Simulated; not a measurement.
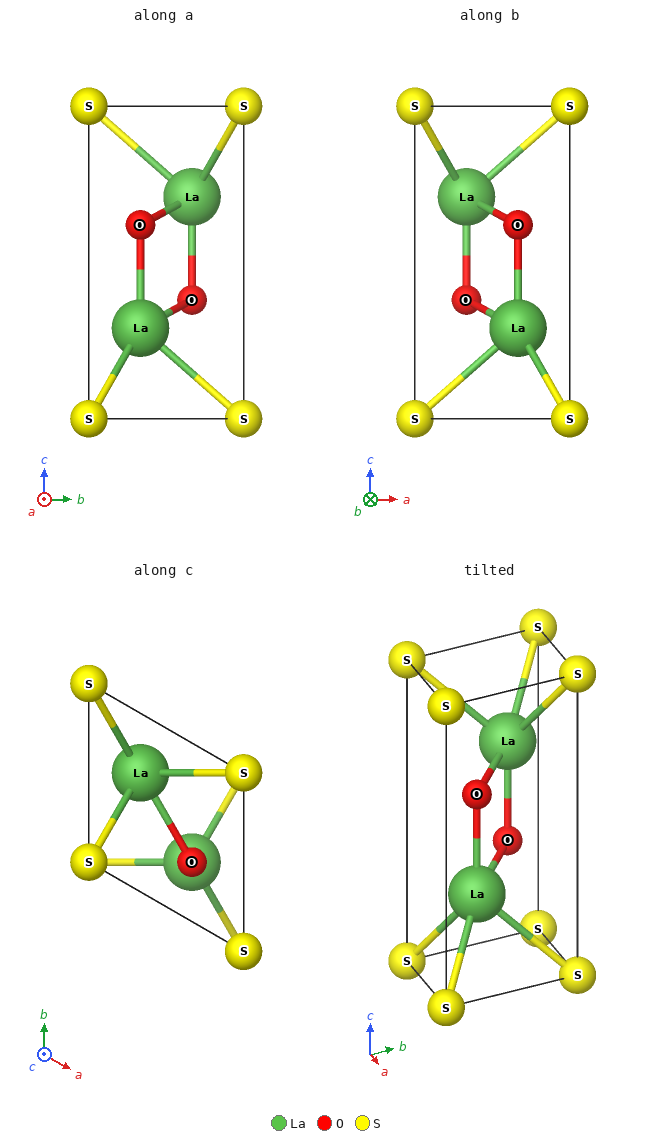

Crystal structure, ball-and-stick style, seen along the a axis, along the b axis, along the c axis and slightly off an axis. The parallelepiped is the conventional unit cell.

Lattice parameters: a = 4.000 Å, b = 4.000 Å, c = 7.001 Å, α = 90.00°, β = 90.00°, γ = 120.00°.

Q: Write down what is shown as a table of Wyckoff sites, with free fractional coordinates to two decimals.

A: Space group P-3m1 (No. 164).
```json
{"atom": "La", "site": "2d", "x": "0.6667", "y": "0.3333", "z": "0.29"}
{"atom": "O", "site": "2d", "x": "0.6667", "y": "0.3333", "z": "0.62"}
{"atom": "S", "site": "1a", "x": "0.00", "y": "0.00", "z": "0.00"}
```

Note that this is a generated cell, made by putting these elements into a known structure type (the compound may or may not exist in this form), and that it hasn't been relaxed. The program was used for an electronic-structure calculation on it.

At this level of theory the cell isn't at rest (compressed, at 5 GPa and force components up to 1.6 eV/Å), so its distances can differ from those at equilibrium, the more so the softer the solid.

Timing: the run behind this (5 atoms in its input) needed 40 s of wall time on one thread (processor not recorded). The program was a development build.
